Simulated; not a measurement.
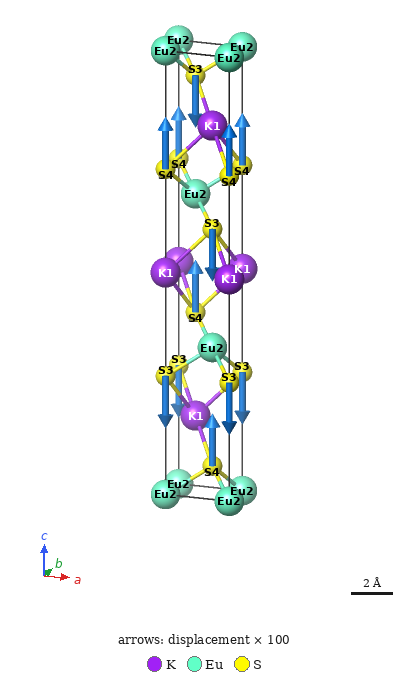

This is a relaxation of crystalline KEuS2 (a generated structure, set up in R-3m). The starting structure is drawn; blue arrows show the displacements (the part carried along by the change of the cell is left out), 100 times their true length.

The picture is a ball-and-stick view of the conventional cell (3 times the calculation's cell), seen from a free direction. Lengths and directions refer to the drawn axes.

Level of theory: DFT PBEsol+U, scalar-relativistic, plane waves, PAW.

Input
```yaml
crystal:
  lattice:
    - [2.04053368, 1.17810267, 7.40791592]
    - [-2.04053368, 1.17810267, 7.40791592]
    - [0.0, -2.35620534, 7.40791592]
  atoms:
    - { symbol: K, position: [0.5, 0.5, 0.5] }
    - { symbol: Eu, position: [0.0, 0.0, 0.0], spin: 6.81 }
    - { symbol: S, position: [0.2667, 0.2667, 0.2667], spin: -0.14 }
    - { symbol: S, position: [0.7333, 0.7333, 0.7333], spin: -0.14 }
basis:
  ecutwfc: 420
kpoints:
  mp_grid: { grid: [9, 9, 9] }
hamiltonian:
  xc: pbesol
  hubbard: { sites: [{ species: Eu, l: f, u_eff: 6.0 }] }
scf:
  occupations: { method: gaussian, width: 0.05 }
  lower_state_search: "off"
output:
  forces: true
  stress: true
  eigenvalues: true
  populations: true
  hubbard: { sites: [{ species: Eu, l: f }] }
  write_density: true
  write_potential: true
  elf: true
  volumetric_format: npy
magnetization:
  spin_polarized: true
relax:
  adjacent_minimum: "off"
  f_tol: 0.005
  max_steps: 80
  cell: { stress_tol: 0.05 }
```

Launched with:
```bash
dft run input.yaml --threads 8 --pin off --max-ram 14336MiB --backend cpu --events-out ev --progress --plain --runs-dir out
```

Which element moves most?

Answer. Sulfur: up to 0.026 Å, against 0.000 Å for europium.

What happened in the run?

Answer. The largest moves relative to the cell, 0.026 Å, are those of S3 and S4. S4 goes along +c. Eu and K stay in place. The drawn cell changes as follows: a = b 4.081 → 4.129 Å (+1.2 %), c 22.224 → 21.420 Å (−3.6 %); the volume changes by −1.3 %. Near-neighbour distances that change, for instance: K1–S3 3.239 → 3.188 Å, Eu2–S3 2.783 → 2.792 Å. Among the angles between lasting bonds that change: K1–S4–K1 78.1° → 80.7°, S3–K1–S4 101.9° → 99.3°, S3–K1–S3 78.1° → 80.7°. The space group stays R-3m (No. 166). After 4 accepted moves (5 points after the start) the energy has fallen by 25.6 meV per cell of the calculation. The largest force component goes from 0.11 to 0.0002 eV/Å. The pressure goes from −0.18 to 0.00 GPa. At 1 point the geometry stayed and the basis and grid were re-selected for the new cell (energy shift of 0.2 meV per cell of the calculation at most each time).

Cost: the PBEsol+U cell relaxation behind this (4 atoms in its input) took 60 s (wall time) on 8 threads of Arm Neoverse V1, with a peak memory of 1 GiB. The host was shared, and the program was a development build.
